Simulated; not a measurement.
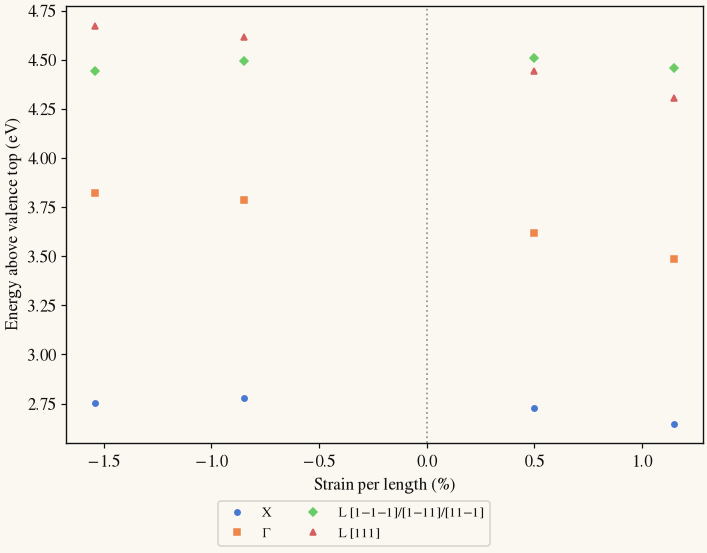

Lowest conduction level at each named k point, counted from the valence-band top at Γ. One run is left out (dotted line).

System: rocksalt MgS, space group Fm-3m, 2 atoms in the primitive cell, relaxed with r2SCAN; unstrained, cubic a = 5.203 Å. The cell is strained biaxially in the (111) plane; the length along [111] is relaxed again with r2SCAN. Points keep the names of the unstrained cell; those that the strain makes unlike carry their directions on the cubic axes x, y, z. Computed with an electronic-structure code: PBE, built-in PAW set, no spin polarisation, no spin-orbit coupling, 8×8×8 k mesh, 420 eV cutoff, Fermi-Dirac smearing of 0.02 eV.

| strain | X (eV) | Γ (eV) | L [1−1−1]/[1−11]/[11−1] (eV) | L [111] (eV) |
| --- | --- | --- | --- | --- |
| −1.54 % | 2.75 | 3.82 | 4.44 | 4.67 |
| −0.85 % | 2.78 | 3.78 | 4.50 | 4.62 |
| +0.5 % | 2.73 | 3.62 | 4.51 | 4.44 |
| +1.15 % | 2.65 | 3.48 | 4.46 | 4.31 |

Estimate the values at 0 %.

Answer. Fits through the other points give 2.76 eV at X, 3.70 eV at Γ, 4.52 eV at L [1−1−1]/[1−11]/[11−1] and 4.52 eV at L [111] (parabolas). The run itself gives 2.79, 3.72, 4.55 and 4.55 eV, within 0.03 eV of the estimates.

How does the strain split the L points of the conduction band?

Answer. Unstrained, the L points are equivalent. At −1.54 % the lowest conduction level is 4.44 eV at L [1−1−1]/[1−11]/[11−1] and 4.67 eV at L [111] above the valence top, a splitting of 0.23 eV, or 149 meV for each 1 % of strain on average.

The strain splits the threefold valence top at Γ, and levels count from its highest part. LDA, GGA and most meta-GGA functionals understate gaps.

Time and hardware: 5 timed runs behind this (PBE single point; inputs of 2 atoms) took 0.56 to 4.7 s of wall time each (median 0.75 s), on 4 threads of Arm Neoverse V1 (where recorded). Launch command of the longest: `dft run input.yaml --threads 4 --pin off --max-ram 3686MiB --backend cpu --events-out ev --progress --plain --runs-dir out`. Some hosts were shared with other jobs. The program was a development build.
